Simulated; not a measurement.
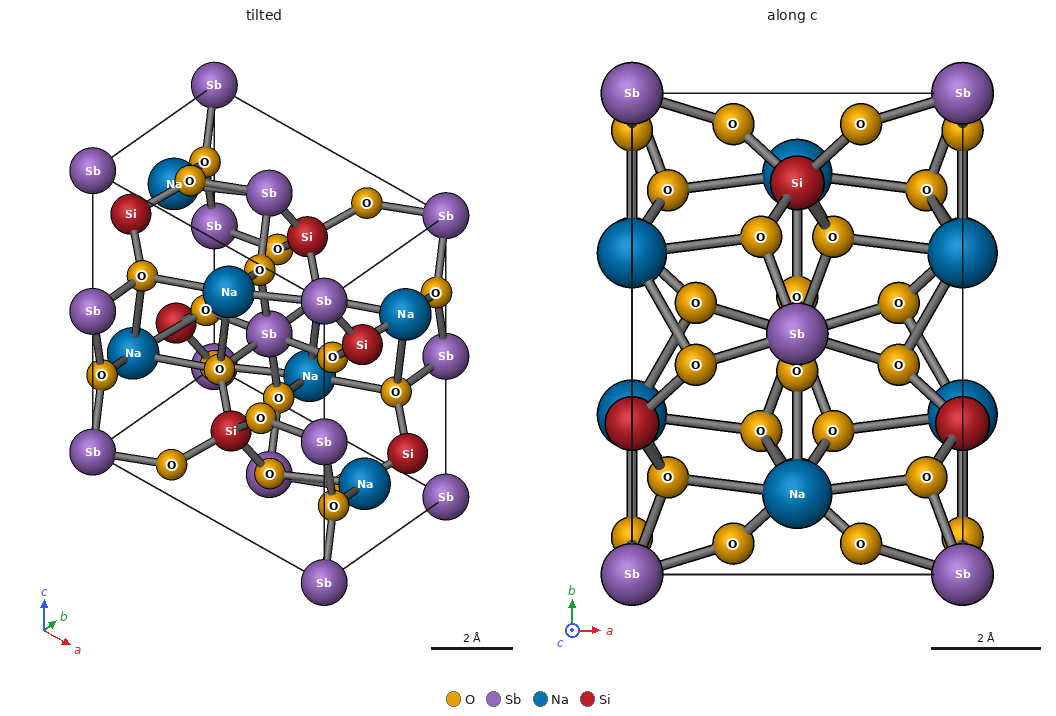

Ball-and-stick drawing of the structure, looking slightly off an axis and along the c axis. The lines enclose the conventional unit cell; boundary atoms appear with their images. Cell: a = 6.71 Å, b = 8.88 Å, c = 7.21 Å, α = 90.00°, β = 114.65°, γ = 90.00°.

Shown is a generated cell, made by putting these elements into a known structure type (the compound may or may not exist in this form), as it stood before any relaxation. It was run through an electronic-structure code as a DFT input.

What structure is drawn here?

It has the composition NaSiSbO₅. It is base-centred monoclinic, space group C2/c (No. 15). The cell comprises 4 formula units: 4 Na, 4 Si, 4 Sb, 20 O. Each Sb has six O in an octahedral arrangement at about 1.9 to 2.0 Å. The coordination shell of Na holds seven O at about 2.3 to 2.7 Å. Si is coordinated by four O in a tetrahedral arrangement at about 1.7 Å. O takes three kinds of site: 4e with two Sb and one Na (about 1.9 Å to Sb, 2.3 Å to Na); 8f with one Sb, one Na and one Si (about 2.0 Å to Sb, 2.5 Å to Na, 1.7 Å to Si); 8f with two Na, one Si and one Sb in a distorted tetrahedral arrangement (about 2.4 to 2.7 Å to Na, 1.7 Å to Si, 2.0 Å to Sb). The bonds build a three-dimensional framework.

The numbers come from DFT, PAW plane waves, PBE, using wavefunction cutoff 420 eV, k-points about 0.25 Å⁻¹ apart, Fermi-Dirac smearing of 0.014 eV, no spin polarisation.

How large a gap does the method give, if there is one?

A semiconductor at this level, with a gap of 2.77 eV on the k-mesh.

How charged are the atoms, by the Bader scheme?

Na +0.88 e; Si +3.13 e; Sb +3.05 e; O -1.46 to -1.25 e.

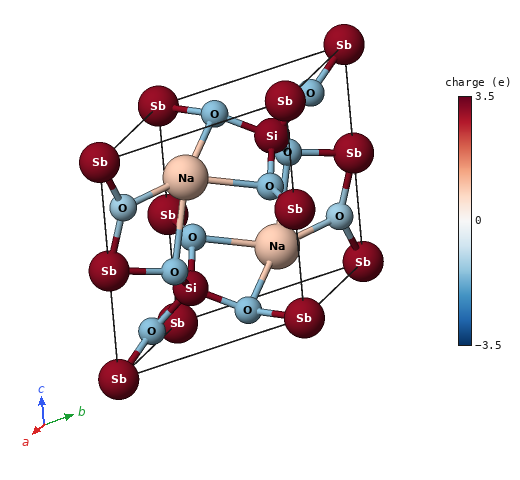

The atoms coloured by those charges. The run's cell of 16 atoms is drawn, so axes and origin can differ from the first picture.

Is the structure in equilibrium?

No. The largest force is 3.15 eV/Å, on O. The pressure is -3.7 GPa, so the cell would contract.

Timing: the run behind this (16 atoms in its input) took 3 min of wall time on one thread (processor not recorded). The program was a development build.
